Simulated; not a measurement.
# Dielectric response of Ga2O3 (0001) films, part 3 of 5

How well do thin corundum Ga2O3 (0001) films screen a perpendicular field?

Plane-wave DFT, PBE, built-in PAW (set soft_1); PAW set soft_1 (the session's first sound run).

So far. Step 5 (Response with the atoms held, 15 atoms, units 3): The induced dipole is that of a conductor 5.47 Å thick. Step 6 (Relaxing in the field, 15 atoms, field 0.05 V/Å): The dipole is 0.0439 e·Å, and the gap on the mesh 2.918 eV.

## (7) Field on, atoms free, 15 atoms, field -0.05 V/Å

The opposite sign, again from the field-free geometry; the difference of the two cancels what relaxes without a field.

Contents of input.yaml:

```yaml
crystal:
  lattice:
    - [4.9799999995, 0.0, 0.0]
    - [-2.4899999998, 4.3128065104, 0.0]
    - [0.0, 0.0, 24.1330333333]
  atoms:
    - { symbol: Ga, position: [0.6666666667, 0.3333333333, 0.4024063388] }
    - { symbol: O, position: [0.3019678743, -0.0184263207, 0.404249006] }
    - { symbol: O, position: [0.0184263207, 0.3203941949, 0.404249006] }
    - { symbol: O, position: [0.6796058051, 0.6980321257, 0.404249006] }
    - { symbol: Ga, position: [0.3333333333, 0.6666666667, 0.4430766368] }
    - { symbol: Ga, position: [0.0, 0.0, 0.4560747288] }
    - { symbol: O, position: [0.016895279, 0.6666666431, 0.4999999912] }
    - { symbol: O, position: [0.3333333569, 0.3502286358, 0.4999999912] }
    - { symbol: O, position: [0.6497713642, 0.983104721, 0.4999999912] }
    - { symbol: Ga, position: [0.6666666667, 0.3333333333, 0.5439252773] }
    - { symbol: Ga, position: [0.3333333333, 0.6666666667, 0.5569233701] }
    - { symbol: O, position: [0.9870608558, 0.3517596501, 0.5957509905] }
    - { symbol: O, position: [0.6482403499, 0.6353012057, 0.5957509905] }
    - { symbol: O, position: [0.3646987943, 0.0129391442, 0.5957509905] }
    - { symbol: Ga, position: [0.0, 0.0, 0.5975936847] }
kpoints:
  mp_grid: { grid: [6, 6, 1] }
hamiltonian:
  xc: pbe
  pseudopotentials: { kind: paw, paw: { folder: soft_1 } }
scf:
  occupations: { method: fixed }
  convergence: { dr2_threshold: 1.0e-10 }
efield:
  axis: 3
  dipole_correction: true
  ramp_position: 0.97
  ramp_width: 0.06
  amplitude: -0.05
relax:
  f_tol: 0.0006
  max_steps: 70
output:
  write_potential: true
  write_density: true
  volumetric_format: npy
```

On the command line:

```console
dft run input.yaml --threads 4 --pin off --max-ram 8192MiB --backend cpu --events-out ev --progress --plain --runs-dir out
```

Numbers of over 12 decimals in the logs are rounded to 6 here.

Output:

```text
[...]
Crystal: 15 atoms, lattice volume = 518.324 Å³
Basis set: ecut = 420 eV, 10131 PW (Γ), exchange–correlation on 72×72×324 points (8 copies of the dense FFT grid, shifted against one another)
Bands: 81, of which v1, the nominal top of the filled ones, is band 66 counted from 1 (65 counted from 0)
Symmetry: 3 space group operations
k-points: 8 of 36 (time reversal used)
[...]
- { symbol: O, position: [0.333084, 0.350115, 0.500071] }
    - { symbol: O, position: [0.649885, 0.982969, 0.500071] }
    - { symbol: Ga, position: [0.666667, 0.333333, 0.543910] }
    - { symbol: Ga, position: [0.333333, 0.666667, 0.556968] }
    - { symbol: O, position: [0.986994, 0.351764, 0.595791] }
    - { symbol: O, position: [0.648236, 0.635230, 0.595791] }
    - { symbol: O, position: [0.364770, 0.013006, 0.595791] }
[...]
[key lines of the parts left out:]
SCF converged after 7 iterations
Free energy (F): -27807.191320 eV
Fermi energy:    -2.385656 eV
Dipole field:    D = -0.015316 V/Å  (p = -0.043872 e·Å, saw-weighted, corrected)
```

The job ended after 85 s (4 threads of Intel Xeon Platinum 8259CL at 2.50GHz (Skylake/Cascade Lake), shared host; peak memory 1.2 GiB).

Relaxation path:

```
step  energy less that of the first step (eV)  largest force component (eV/Å)
   1                                   0.0000                          0.0363
   2                                  -0.0003                          0.0057
   3                                  -0.0003                          0.0045
   4                                  -0.0003                          0.0039
   5                                  -0.0002                          0.0128
   6                                  -0.0003                          0.0019
   7                                  -0.0003                          0.0008
   8                                  -0.0003                          0.0084
   9                                  -0.0003                          0.0001
```

Relaxation steps 5, 8 were tried and not accepted.

Forces are held to the 3 operations that the run works with; a distortion that breaks them can't arise in this run.

Final coordinates:

```cif
data_structure
_symmetry_space_group_name_H-M 'P 1'
_symmetry_Int_Tables_number 1
_cell_length_a 4.9800
_cell_length_b 4.9800
_cell_length_c 24.1330
_cell_angle_alpha 90.000
_cell_angle_beta 90.000
_cell_angle_gamma 120.000
_cell_volume 518.32
loop_
_atom_site_label
_atom_site_type_symbol
_atom_site_fract_x
_atom_site_fract_y
_atom_site_fract_z
_atom_site_occupancy
Ga1 Ga 0.66667 0.33333 0.40211 1
O2 O 0.30206 0.98160 0.40430 1
O3 O 0.01840 0.32046 0.40430 1
O4 O 0.67954 0.69794 0.40430 1
Ga5 Ga 0.33333 0.66667 0.44314 1
Ga6 Ga 0.00000 0.00000 0.45606 1
O7 O 0.01703 0.66692 0.50007 1
O8 O 0.33308 0.35011 0.50007 1
O9 O 0.64989 0.98297 0.50007 1
Ga10 Ga 0.66667 0.33333 0.54391 1
Ga11 Ga 0.33333 0.66667 0.55697 1
O12 O 0.98699 0.35176 0.59579 1
O13 O 0.64824 0.63523 0.59579 1
O14 O 0.36477 0.01301 0.59579 1
Ga15 Ga 0.00000 0.00000 0.59734 1
```

The relaxation took 9 steps and lowered the energy by 2.9e-4 eV; the largest force on the free atoms ends at 1.1e-4 eV/Å.

The dipole is -0.0439 e·Å, and the gap on the mesh 2.918 eV.

## (8) Response with the atoms relaxed, 15 atoms, units 3

This step: plane-wave DFT, PBE, built-in PAW (set soft_1); response to a field along the normal, atoms relaxed; PAW set soft_1.

The two relaxed runs give the static response.

Numbers from this step:

```yaml
equivalent_conductor_thickness_p_eps_0ae: 7.392 Å
distance_between_the_outer_atoms: 4.711 Å
```

Local field over the applied field, running mean. From the potentials at -0.05 and 0.05 V/Å; running mean over 2.238 Å, taken twice. Local field over applied field against z:

```
z (Å)  local field over applied field
    5                           1.000
    6                           0.998
    7                           0.936
    8                           0.656
    9                           0.166
   10                         0.00208
   11                          0.0496
   12                           0.107
   13                          0.0868
   14                         -0.0393
   15                           0.125
   16                           0.615
   17                           0.892
   18                           0.997
   19                           1.000
```

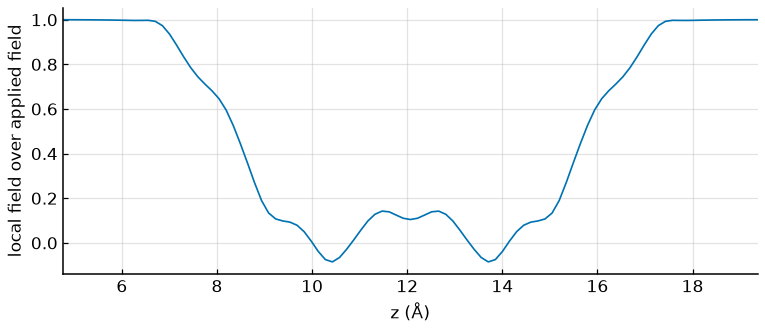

Local field over applied field against z.

The induced dipole is that of a conductor 7.39 Å thick.

## (9) Relaxation, 20 atoms, units 4

This step: plane-wave DFT, PBE, built-in PAW (set soft_1); PAW set soft_1.

System of this step: Ga2O3 (0001), 4 units. The cell holds 20 atoms: 8 Ga and 12 O. Its edges and angles: a = 4.980 Å, b = 4.980 Å, c = 26.371 Å, α = 90.0°, β = 90.0°, γ = 120.0°. It derives from Ga2O3 (corundum Ga2O3). Vacuum lies along c.

The next thickness, treated alike, so that differences show the interior and the faces cancel.

Contents of input.yaml:

```yaml
crystal:
  lattice:
    - [4.98, 0.0, 0.0]
    - [-2.49, 4.31280651, 0.0]
    - [0.0, 0.0, 26.3713666667]
  atoms:
    - { symbol: Ga, position: [0.66666667, 0.33333333, 0.341279241] }
    - { symbol: O, position: [0.305, 0.0, 0.3726838832] }
    - { symbol: O, position: [0.0, 0.305, 0.3726838832] }
    - { symbol: O, position: [0.695, 0.695, 0.3726838832] }
    - { symbol: Ga, position: [0.33333333, 0.66666667, 0.4040885253] }
    - { symbol: Ga, position: [0.0, 0.0, 0.4261566522] }
    - { symbol: O, position: [0.02833333, 0.66666667, 0.4575612944] }
    - { symbol: O, position: [0.33333333, 0.36166667, 0.4575612944] }
    - { symbol: O, position: [0.63833333, 0.97166667, 0.4575612944] }
    - { symbol: Ga, position: [0.66666667, 0.33333333, 0.4889659365] }
    - { symbol: Ga, position: [0.33333333, 0.66666667, 0.5110340635] }
    - { symbol: O, position: [0.97166667, 0.33333333, 0.5424387056] }
    - { symbol: O, position: [0.66666667, 0.63833333, 0.5424387056] }
    - { symbol: O, position: [0.36166667, 0.02833333, 0.5424387056] }
    - { symbol: Ga, position: [0.0, 0.0, 0.5738433478] }
    - { symbol: Ga, position: [0.66666667, 0.33333333, 0.5959114747] }
    - { symbol: O, position: [0.695, 0.0, 0.6273161168] }
    - { symbol: O, position: [0.0, 0.695, 0.6273161168] }
    - { symbol: O, position: [0.305, 0.305, 0.6273161168] }
    - { symbol: Ga, position: [0.33333333, 0.66666667, 0.658720759] }
kpoints:
  mp_grid: { grid: [6, 6, 1] }
hamiltonian:
  xc: pbe
  pseudopotentials: { kind: paw, paw: { folder: soft_1 } }
scf:
  occupations: { method: fixed }
  convergence: { dr2_threshold: 1.0e-09 }
efield:
  axis: 3
  dipole_correction: true
  ramp_position: 0.97
  ramp_width: 0.06
relax:
  f_tol: 0.003
  max_steps: 100
output:
  eigenvalues: true
  write_potential: true
  write_density: true
  volumetric_format: npy
  elf: true
```

Output:

```text
[...]
Crystal: 20 atoms, lattice volume = 566.398 Å³
Basis set: ecut = 420 eV, 11051 PW (Γ), exchange–correlation on 72×72×360 points (8 copies of the dense FFT grid, shifted against one another)
Bands: 108, of which v1, the nominal top of the filled ones, is band 88 counted from 1 (87 counted from 0)
Symmetry: 3 space group operations
[...]
- { symbol: O, position: [0.357067, 0.022959, 0.544181] }
    - { symbol: Ga, position: [2.4994788935481118e-19, 0, 0.582362] }
    - { symbol: Ga, position: [0.666667, 0.333333, 0.596716] }
    - { symbol: O, position: [0.698838, 0.016591, 0.631506] }
    - { symbol: O, position: [-0.016591, 0.682247, 0.631506] }
    - { symbol: O, position: [0.317753, 0.301162, 0.631506] }
    - { symbol: Ga, position: [0.333333, 0.666667, 0.635302] }
[key lines of the parts left out:]
SCF converged after 8 iterations
Free energy (F): -37076.917514 eV
Fermi energy:    -1.284740 eV
Dipole field:    D = -0.000000 V/Å  (p = -0.000000 e·Å, saw-weighted, corrected)
Work function:   Φ+ = 6.6368 eV   Φ− = 6.6367 eV
```

Run time: 2.9 min. Hardware: 4 threads; peak memory 1.6 GiB.

The steps of the relaxation:

```
step  energy less that of the first step (eV)  largest force component (eV/Å)
   1                                   0.0000                          4.6263
   2                                  -1.8455                          2.9531
   3                                  -2.9048                          1.0118
   4                                  -3.1806                          0.4828
   5                                  -3.2026                          0.1164
   6                                  -3.2053                          0.0683
   7                                  -3.2059                          0.0057
   8                                  -3.2059                          0.0029
```

The run keeps the 3 symmetry operations that it works with, so distortions that break them were not tested.

The atoms that moved most (Å):

```
atom      dx      dy      dz  length
Ga20   0.000   0.000  -0.618   0.618
 Ga1   0.000   0.000   0.618   0.618
 Ga6   0.000   0.000  -0.225   0.225
Ga15   0.000   0.000   0.225   0.225
 O19   0.073  -0.017   0.111   0.134
 O18  -0.051  -0.055   0.111   0.134
 O17  -0.022   0.072   0.111   0.134
  O2   0.022  -0.072  -0.111   0.134
```

The relaxation took 8 steps and lowered the energy by 3.2 eV; the largest force on the free atoms ends at 0.0029 eV/Å.

The gap is 2.74 eV, with the valence edge 6.64 eV and the conduction edge 3.90 eV under the upper vacuum level.

## (10) Atoms held, 20 atoms, units 4, field 0.05 V/Å

Contents of input.yaml:

```yaml
crystal:
  lattice:
    - [4.9799999995, 0.0, 0.0]
    - [-2.4899999998, 4.3128065104, 0.0]
    - [0.0, 0.0, 26.3713666667]
  atoms:
    - { symbol: Ga, position: [0.6666666667, 0.3333333333, 0.3646977582] }
    - { symbol: O, position: [0.3011618533, -0.0165908259, 0.3684935631] }
    - { symbol: O, position: [0.0165908259, 0.3177526792, 0.3684935631] }
    - { symbol: O, position: [0.6822473208, 0.6988381467, 0.3684935631] }
    - { symbol: Ga, position: [0.3333333333, 0.6666666667, 0.4032841377] }
    - { symbol: Ga, position: [0.0, 0.0, 0.4176378316] }
    - { symbol: O, position: [0.0229586627, 0.6658916824, 0.4558186994] }
    - { symbol: O, position: [0.3341083176, 0.3570669803, 0.4558186994] }
    - { symbol: O, position: [0.6429330197, 0.9770413373, 0.4558186994] }
    - { symbol: Ga, position: [0.6666666667, 0.3333333333, 0.4905107805] }
    - { symbol: Ga, position: [0.3333333333, 0.6666666667, 0.5094892188] }
    - { symbol: O, position: [0.9770413381, 0.3341083186, 0.5441813014] }
    - { symbol: O, position: [0.6658916814, 0.6429330195, 0.5441813014] }
    - { symbol: O, position: [0.3570669805, 0.0229586619, 0.5441813014] }
    - { symbol: Ga, position: [0.0, 0.0, 0.5823621676] }
    - { symbol: Ga, position: [0.6666666667, 0.3333333333, 0.5967158618] }
    - { symbol: O, position: [0.6988381459, 0.0165908259, 0.631506437] }
    - { symbol: O, position: [-0.0165908259, 0.68224732, 0.631506437] }
    - { symbol: O, position: [0.31775268, 0.3011618541, 0.631506437] }
    - { symbol: Ga, position: [0.3333333333, 0.6666666667, 0.635302241] }
kpoints:
  mp_grid: { grid: [6, 6, 1] }
hamiltonian:
  xc: pbe
  pseudopotentials: { kind: paw, paw: { folder: soft_1 } }
scf:
  occupations: { method: fixed }
  convergence: { dr2_threshold: 1.0e-10 }
efield:
  axis: 3
  dipole_correction: true
  ramp_position: 0.97
  ramp_width: 0.06
  amplitude: 0.05
output:
  write_potential: true
  write_density: true
  volumetric_format: npy
```

Output:

```text
[...]
Crystal: 20 atoms, lattice volume = 566.398 Å³
Basis set: ecut = 420 eV, 11051 PW (Γ)
Bands: 108, of which v1, the nominal top of the filled ones, is band 88 counted from 1 (87 counted from 0)
Symmetry: 3 space group operations
k-points: 8 of 36 (time reversal used)
[...]
k-point 0: bands = [... 84 lower, -1.3512, -1.3512, -1.2883, -1.2883, 1.4521, 2.3763, 3.7421, 4.7589, ... 16 higher]
  k-point 1: bands = [... 84 lower, -1.4837, -1.4112, -1.3893, -1.3262, 2.0942, 2.7547, 3.9561, 4.9324, ... 16 higher]
  k-point 2: bands = [... 84 lower, -1.6388, -1.5799, -1.5033, -1.4114, 3.1834, 3.4042, 4.3056, 5.1252, ... 16 higher]
  k-point 7: bands = [... 84 lower, -1.6614, -1.5860, -1.4049, -1.3854, 3.6400, 3.7461, 5.0095, 5.0321, ... 16 higher]
[key lines of the parts left out:]
SCF converged after 14 iterations
Free energy (F): -37076.918615 eV
Fermi energy:    -1.280867 eV
Dipole field:    D = 0.013894 V/Å  (p = 0.043491 e·Å, saw-weighted, corrected)
```

Elapsed: 29 s, on 4 threads; peak memory 1.6 GiB.

The dipole is 0.0435 e·Å, and the gap on the mesh 2.733 eV.

## (11) Atoms held, 20 atoms, units 4, field -0.05 V/Å

input.yaml, as its differences from that of step 10:

```diff
@@ -39,3 +39,3 @@
   ramp_width: 0.06
-  amplitude: 0.05
+  amplitude: -0.05
 output:
```

Output:

```text
[...]
Crystal: 20 atoms, lattice volume = 566.398 Å³
Basis set: ecut = 420 eV, 11051 PW (Γ)
Bands: 108, of which v1, the nominal top of the filled ones, is band 88 counted from 1 (87 counted from 0)
Symmetry: 3 space group operations
k-points: 8 of 36 (time reversal used)
[...]
k-point 0: bands = [... 84 lower, -1.3512, -1.3512, -1.2883, -1.2883, 1.4521, 2.3763, 3.7421, 4.7589, ... 16 higher]
  k-point 1: bands = [... 84 lower, -1.4837, -1.4112, -1.3893, -1.3262, 2.0942, 2.7547, 3.9561, 4.9324, ... 16 higher]
  k-point 2: bands = [... 84 lower, -1.6388, -1.5799, -1.5033, -1.4114, 3.1834, 3.4042, 4.3056, 5.1252, ... 16 higher]
  k-point 7: bands = [... 84 lower, -1.6614, -1.5860, -1.4049, -1.3854, 3.6400, 3.7461, 5.0095, 5.0321, ... 16 higher]
[key lines of the parts left out:]
SCF converged after 14 iterations
Free energy (F): -37076.918615 eV
Fermi energy:    -1.280867 eV
Dipole field:    D = -0.013895 V/Å  (p = -0.043492 e·Å, saw-weighted, corrected)
```

Wall time 28 s (4 threads); peak memory 1.6 GiB.

The dipole is -0.0435 e·Å, and the gap on the mesh 2.733 eV.

## (12) Response with the atoms held, 20 atoms, units 4

This step: plane-wave DFT, PBE, built-in PAW (set soft_1); response to a field along the normal, atoms held; PAW set soft_1.

Local field over the applied field, running mean. From the potentials at -0.05 and 0.05 V/Å; running mean over 2.238 Å, taken twice. Local field over applied field against z:

```
z (Å)  local field over applied field
    6                           0.993
    8                           0.761
   10                           0.272
   12                           0.215
   14                           0.218
   16                           0.235
   18                           0.660
   20                           0.983
```

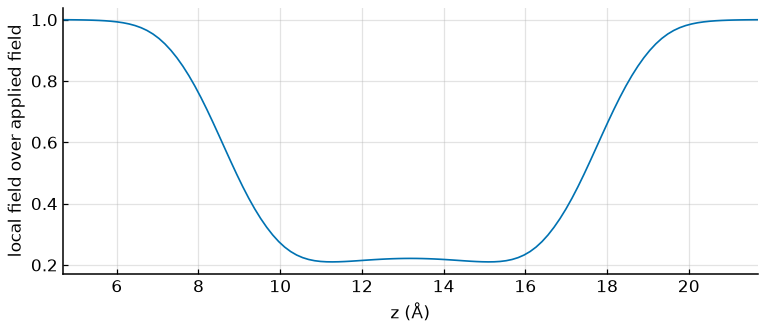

Local field over applied field, plotted against z.

The induced dipole is that of a conductor 7.33 Å thick.

(Part 3 of 5 ends here.)

[Logs are printed without paths, hosts, clocks, repeated set-up lines and the standing remarks that a program may print on its own settings, such as how far it seeks lower states.]

[Hosts, paths, dates, database ids (printed as entryN), source tags and the programs' standing remarks are cut or masked in the printed files.]

[Maps of the electrostatic potential energy from the program leave out the sawtooth potential of an applied field or a dipole correction, so their vacuum need not be flat; planar profiles and work functions include it.]
